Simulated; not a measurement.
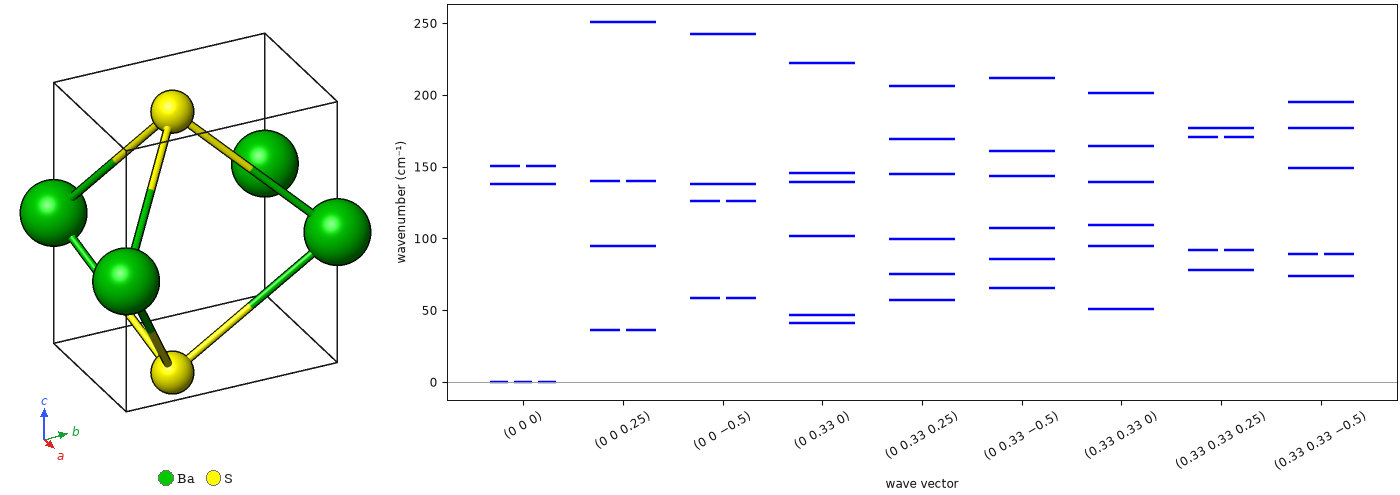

The figure shows the phonon frequencies at several wave vectors (in fractions of the reciprocal vectors of the given cell) for BaS, space group P-6m2 (No. 187) (cell built by us, not taken from a database). Imaginary frequencies are drawn as negative. The cell is drawn beside the plot.

The given structure:
```
CELL_PARAMETERS angstrom
4.36573 0.00000 0.00000
-2.18287 3.78084 0.00000
0.00000 0.00000 3.97809
ATOMIC_POSITIONS crystal
Ba 0.00000 0.00000 0.50000
S 0.66667 0.33333 0.00000
```

Computed with an electronic-structure code: harmonic phonon frequencies at the irreducible points of a q mesh with atoms at rest in the given cell, q in fractions of the reciprocal cell vectors, no long-range term at q = 0, imaginary frequencies are negative, the first points where there are many; plane waves with PAW datasets. Level: PBE, no spin polarisation.

wave cutoff 420 eV; k mesh 6×6×8; occupations fixed; pressure 0 GPa; phonon method linear response; q mesh 3×3×4.

What do the frequencies say about stability?

Answer. No frequency is imaginary, so the structure is stable to these displacements at the wave vectors computed.

Where does the highest mode lie?

Answer. The highest mode among the wave vectors computed lies at 250.8 cm⁻¹, at (0 0 0.25) (at the zone centre itself the field of polar modes is left out).

Caveats: response not fully shown to be converged on the k mesh.

Run time: the PBE phonon run behind this needed 4.9 min of wall time on one thread of Arm Neoverse V2, with a peak memory of 0.68 GiB. Launch command: `dft run input.yaml --threads 1 --pin off --max-ram 2048MiB --backend cpu --events-out ev --progress --plain --runs-dir out`. The host was shared, so the time is rough. The program was a development build.
